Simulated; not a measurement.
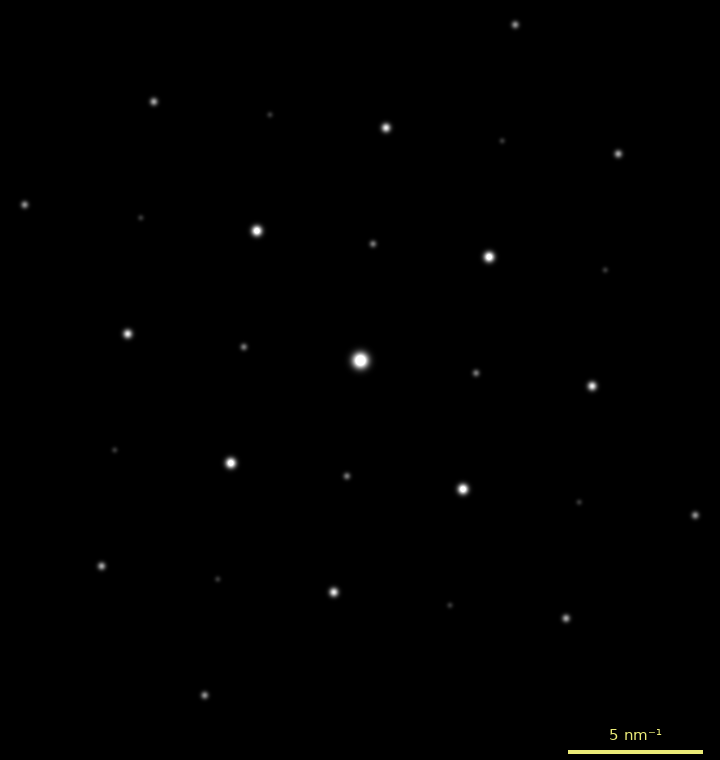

Computed electron diffraction pattern, 100 kV, single scattering only, B = 0.5 Å².

It belongs to MgO, space group F-43m (No. 216), a = 4.565 Å. Structure: the geometry relaxed with DFT r2SCAN, scalar-relativistic, plane waves, PAW; the starting structure was generated, so it need not be a known form of this composition.

> Which low-index zone axis gives this pattern?

The spots form a square net with both shortest vectors at d = 2.28 Å, 90.0° apart. They index as 2 0 0 and 0 2 0, so the zone axis is [001] (or an equivalent direction of <001>).

> Which reflections of this zone are missing, and why?

The lattice centring (F) removes all reflections that break h + k = 2n, h + l = 2n.

> List the strongest reflections.

Strongest reflections with d > 0.80 Å, one of each family (|F|² from tabulated Gaussian fits of the electron scattering factors, times a small damping for the curvature of the Ewald sphere):

| hkl | d (Å) | I (strongest = 100) |
| --- | --- | --- |
| 2 2 0 | 1.614 | 100 |
| 4 0 0 | 1.141 | 40 |
| 4 4 0 | 0.807 | 12 |
| 2 0 0 | 2.282 | 4 |
| 4 2 0 | 1.021 | 0 |

Run time: a run of the r2SCAN cell relaxation behind this (6 atoms in its input) took 87 s of wall time on one thread of Arm Neoverse V1, with a peak memory of 0.46 GiB. The command was `dft run input.yaml --threads 1 --pin off --max-ram 2560MiB --backend cpu --events-out ev --progress --plain --runs-dir out`. The host was shared, and the program was a development build.
